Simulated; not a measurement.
# MgO$_{5}$: what the fields show

Input file:

```
crystal:
  lattice:
    - [0.0, 3.7375123805, 3.7375123805]
    - [3.7375123805, 0.0, 3.7375123805]
    - [3.7375123805, 3.7375123805, 0.0]
  atoms:
    - { symbol: Mg, position: [0.0, 0.0, 0.0] }
    - { symbol: O, position: [0.8471240637, 0.4586278088, 0.8471240637], spin: 1.59 }
    - { symbol: O, position: [0.8471240637, 0.8471240637, 0.8471240637], spin: 1.59 }
    - { symbol: O, position: [0.4586278088, 0.8471240637, 0.8471240637], spin: 1.59 }
    - { symbol: O, position: [0.8471240637, 0.8471240637, 0.4586278088], spin: 1.59 }
    - { symbol: O, position: [0.5, 0.5, 0.5], spin: 1.59 }
basis:
  ecutwfc: 420
kpoints:
  mp_grid: { grid: [10, 10, 10] }
hamiltonian:
  xc: pbe
scf:
  occupations: { method: gaussian, width: 0.1 }
output:
  forces: true
  stress: true
  eigenvalues: true
  populations: true
  write_density: true
  write_potential: true
  elf: true
  volumetric_format: npy
magnetization:
  spin_polarized: true
relax:
  adjacent_minimum: "off"
  f_tol: 0.01
  max_steps: 80
  cell: { stress_tol: 0.05 }
```

Run with:

```sh
dft run input.yaml --threads 1 --pin off --max-ram 2560MiB --backend cpu --events-out ev --progress --plain --runs-dir out
```

Below, planes, directions and counts refer to the conventional cell (a = 7.48 Å, b = 7.48 Å, c = 7.48 Å, α = 90.00°, β = 90.00°, γ = 90.00°).

The fields are those of the run's last geometry, not of the input's.

Space group F-43m; a structure generated by program, which may or may not match a known phase; spin-polarised.

Method: DFT PBE, scalar-relativistic, plane waves, PAW.

The density is the valence pseudo-density of a PAW calculation; it isn't the true density close to the nuclei.

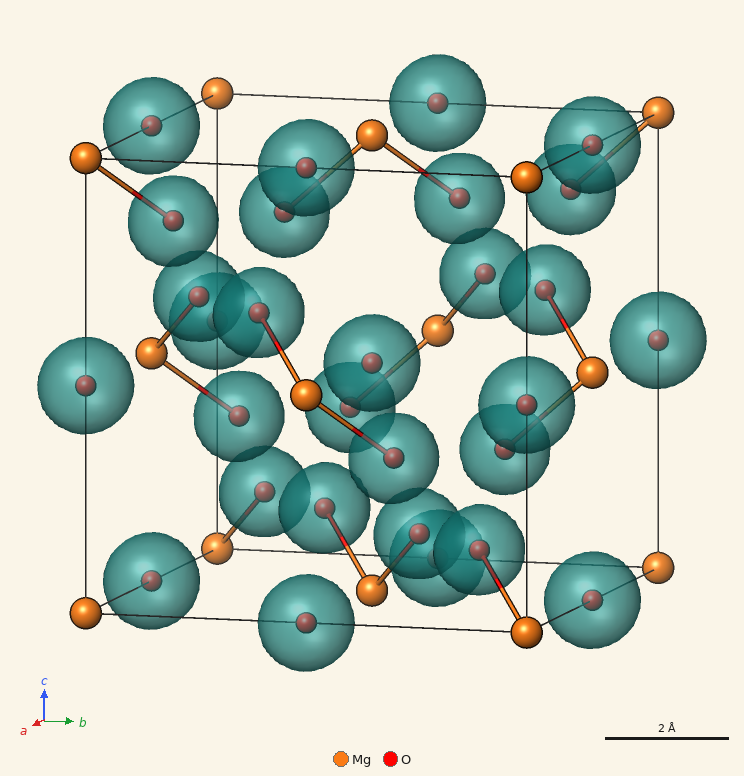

Figure 1. Isosurfaces of the spin density at +0.2 (teal) and −0.2 e/Å³ (pink), seen slightly off an axis. Sticks mark near contacts.

**Which atoms carry the moments, and with what signs?**

The largest spin moments sit on O: +1.9 μB (×4) and +1.3 μB (×16) in one cell of 24 atoms: parallel moments (a ferromagnetic arrangement) in this solution. The cell of the calculation (6 atoms) carries 8.0 μB of net spin moment. Only one sign reaches the isovalue.

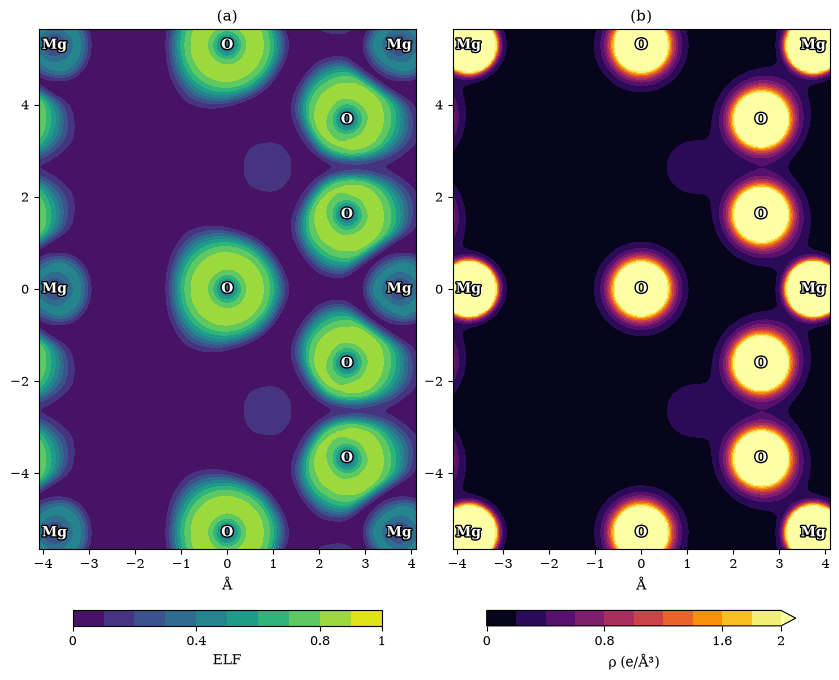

Figure 2. (a) ELF; (b) valence electron density on the (101) plane of the conventional cell.

**What does the map show?**

The plane passes through Mg and O nuclei.
Mg–O (1.98 Å): ρ at the midpoint is about 0.4 e/Å³; the ELF peaks at about 0.85 in the valence shell of O, 0.7 Å from its nucleus, and is about 0.30 at the midpoint.
The density dies away to nearly zero in the voids.

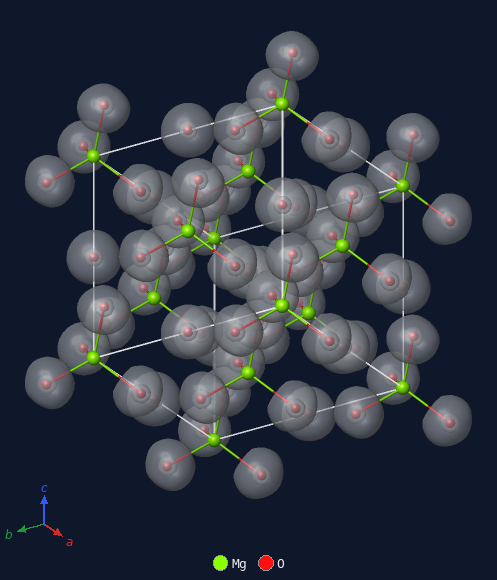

Figure 3. Isosurface of the ELF at 0.7 (grey), seen at an oblique angle. Only the valence region is drawn (cores and ρ < 0.01 e/Å³ removed). Sticks mark near contacts.

**Where are the electrons localised?**

At this value the surface marks out 20 regions wrapped around O (the valence shell of each), counted in one cell of 24 atoms. Regions shared between cells count once.

**Metal or insulator at this level of theory?**

It is metallic or semimetallic at this level of theory: no gap opens.

The PBE cell relaxation behind this (6 atoms in its input) needed 2 min on one thread of Arm Neoverse V2, with a peak memory of 0.47 GiB. The host was shared, and the program was a development build.
